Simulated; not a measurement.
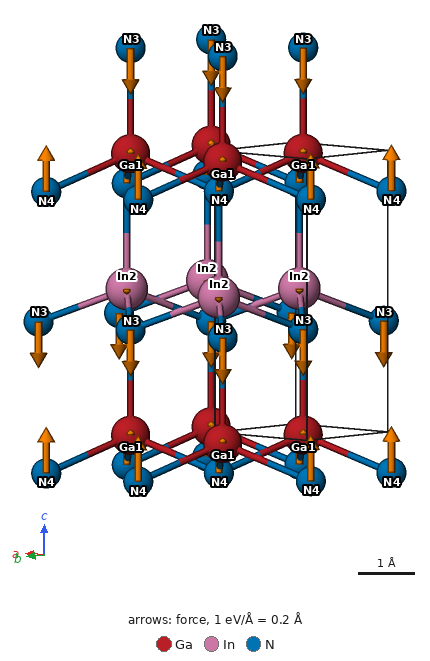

Starting geometry of solid InGaN2 (a generated structure, set up in P3m1) with the computed forces as orange arrows. A ball-and-stick model of the cell of the calculation, repeated 2 × 2 × 1 with one cell outlined, seen from a free direction.

Level of theory: DFT, PBE, plane waves, PAW.

The input:
```yaml
crystal:
  lattice:
    - [3.1319992348, 0.0, 0.0]
    - [-1.5659996174, 2.712390902, 0.0]
    - [0.0, 0.0, 5.1145547504]
  atoms:
    - { symbol: Ga, position: [0.3333333333, 0.6666666667, 0.0] }
    - { symbol: In, position: [0.6666666667, 0.3333333333, 0.5] }
    - { symbol: "N", position: [0.3333333333, 0.6666666667, 0.375] }
    - { symbol: "N", position: [0.6666666667, 0.3333333333, 0.875] }
kpoints:
  mp_grid: { grid: [12, 12, 4] }
hamiltonian:
  xc: pbe
scf:
  occupations: { method: fermi_dirac, width: 0.02 }
relax:
  f_tol: 0.005
  cell: {}
output:
  write_density: true
  write_potential: true
  elf: true
  volumetric_format: npy
```

Run as
```bash
dft run input.yaml --threads 2 --pin off --max-ram 2211MiB --backend cpu --events-out ev --progress --plain --runs-dir out
```

### Is this structure relaxed? If not, where do the atoms go?

It isn't relaxed: the largest force vector, on N atoms, is 4.29 eV/Å. The atoms end up moving mostly along the starting forces (cosine between the two patterns 0.99). N3 moves most relative to the cell: 0.13 Å along −c. Largest moves by element: N 0.13 Å, Ga 0.01 Å. In stays in place. The volume changes by +27.8 %, with a = b 3.132 → 3.396 Å (+8.4 %), c 5.115 → 5.561 Å (+8.7 %). Near-neighbour distances that change, for instance: In2–N4 1.918 → 2.197 Å, In2–N3 1.918 → 2.126 Å, Ga1–N4 1.918 → 2.049 Å, Ga1–N3 1.918 → 1.946 Å. Among the angles between lasting bonds that change: N3–In2–N3 109.5° → 106.0°, In2–N3–In2 109.5° → 106.0°, Ga1–N3–In2 109.5° → 112.7°. The space group stays P3m1 (No. 156). After 8 accepted moves (10 points after the start) the energy has fallen by 2.357 eV per cell of the calculation. Largest force component: 4.3 eV/Å at the start, 0.0013 eV/Å at the end. The pressure goes from 65.48 to 0.01 GPa. At 2 points the geometry stayed and the basis and grid were re-selected for the new cell (energy shift of 91.0 meV per cell of the calculation at most each time).

Run time: the PBE relaxation behind this (4 atoms in its input) took 56 s of wall time on 2 threads of Intel Xeon Platinum 8375C (Ice Lake), with a peak memory of 0.48 GiB. The host was shared, and the program was a development build.
